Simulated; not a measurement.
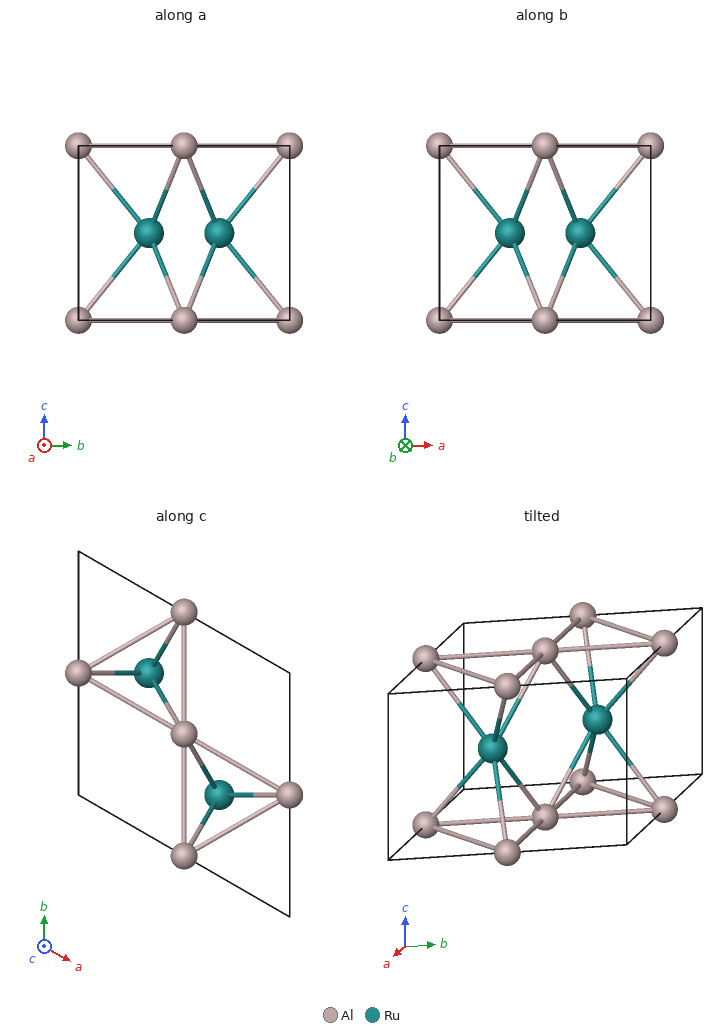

Ball-and-stick representation of a periodic structure, projected along the a axis, along the b axis, along the c axis and slightly off an axis. Atoms at the boundary of the conventional unit cell (the box) are drawn once for each face, edge or corner they touch.

Lattice parameters: a = 5.4363 Å, b = 5.4363 Å, c = 3.8921 Å, α = 90.000°, β = 90.000°, γ = 120.000°.

> Record the structure as a CIF with its space group and independent sites.

```cif
data_structure
_symmetry_space_group_name_H-M 'P 6/m m m'
_symmetry_Int_Tables_number 191
_cell_length_a 5.4363
_cell_length_b 5.4363
_cell_length_c 3.8921
_cell_angle_alpha 90.000
_cell_angle_beta 90.000
_cell_angle_gamma 120.000
_cell_volume 99.61
loop_
_atom_site_label
_atom_site_type_symbol
_atom_site_symmetry_multiplicity
_atom_site_Wyckoff_symbol
_atom_site_fract_x
_atom_site_fract_y
_atom_site_fract_z
_atom_site_occupancy
Al1 Al 3 f 0.5000 0.0000 0.0000 1
Ru1 Ru 2 d 0.3333 0.6667 0.5000 1
```

Its origin is a random cell made by a generator, so it need not be a real form of the compound. Relaxation method: DFT PBE, scalar-relativistic, plane waves, PAW.

The PBE cell relaxation behind this (5 atoms in its input) took 2.9 min of wall time on one thread of Intel Xeon at 2.5 GHz (Skylake/Cascade Lake), with a peak memory of 0.55 GiB. Command: `dft run input.yaml --threads 1 --pin off --max-ram 2560MiB --backend cpu --events-out ev --progress --plain --runs-dir out`. The host was shared, and the program was a development build.
